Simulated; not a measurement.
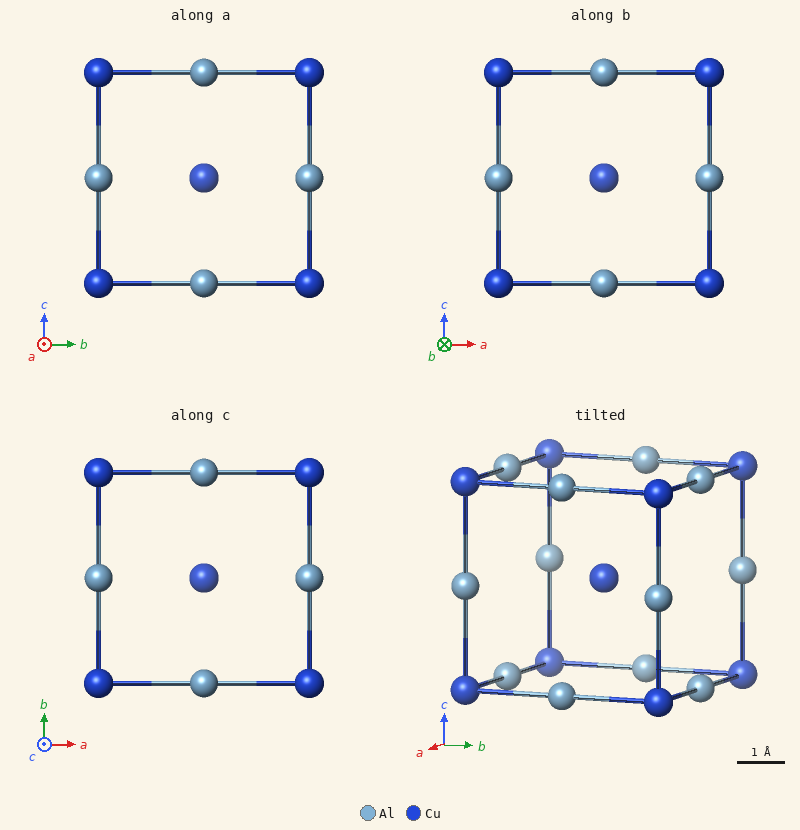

Crystal structure, ball-and-stick style, seen along the a axis, along the b axis, along the c axis and slightly off an axis. The conventional unit cell is drawn as a box.

Lattice parameters: a = 4.515 Å, b = 4.515 Å, c = 4.515 Å, α = 90.00°, β = 90.00°, γ = 90.00°. Put a along x and b in the xy plane.

Convert the drawing into a POSCAR file.

Answer.
```
Al Cu
1.0
     4.515    0.000    0.000
     0.000    4.515    0.000
     0.000    0.000    4.515
Al Cu
3 2
Direct
  0.5000 0.0000 0.0000
  0.0000 0.5000 0.0000
  0.0000 0.0000 0.5000
  0.5000 0.5000 0.5000
  0.0000 0.0000 0.0000
```

The model was built from a structure type filled with these elements by a generator (whether the compound takes this form wasn't checked). Earlier steps of the study may have refined or changed the cell and positions. It was run through an electronic-structure code as a DFT input.

Run time: the PBE single point behind this (5 atoms in its input) needed 2.4 min on one thread of Arm Neoverse N1. The host was shared, so the time is rough. The program was a development build.
